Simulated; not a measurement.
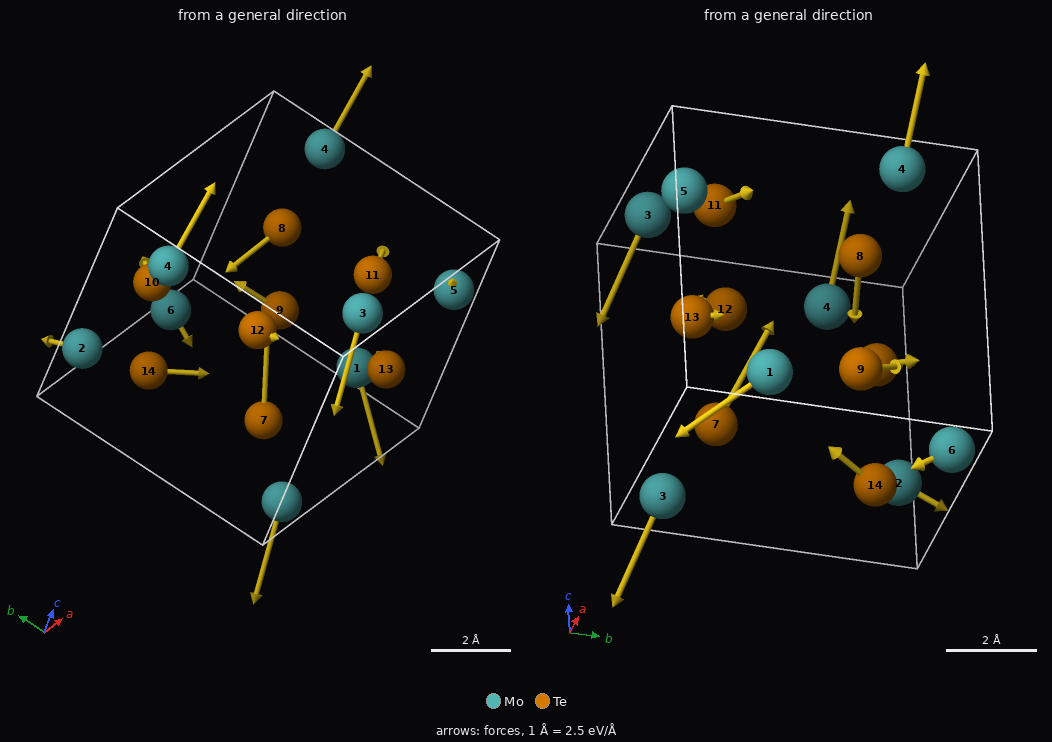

Crystal structure, spheres-only style, seen from two general directions. The box is the simulation cell; atoms on or close to its faces, edges and corners are drawn wherever they repeat. The arrows are the computed forces on the atoms.

System: Te$_{4}$Mo$_{3}$. The calculation used DFT, PAW plane waves, PBE, with E_cut = 420 eV, k-grid 3×3×3, Fermi-Dirac smearing of 0.1 eV, no spin polarisation.

Question: Could this be the end point of a relaxation?

Answer: No. The atoms still feel forces of up to about 5.8 eV/Å, far above a usual threshold of 0.01 to 0.03 eV/Å.

Provenance: a known structure type with the cell strained and the atoms shaken on purpose; not relaxed. An electronic-structure calculation with the program was run on it.

Time and hardware: the run behind this (14 atoms in its input) needed 1.8 min of wall time on 2 threads of Arm Neoverse N1, with a peak memory of 1.1 GiB. The host was shared, and the program was a development build.
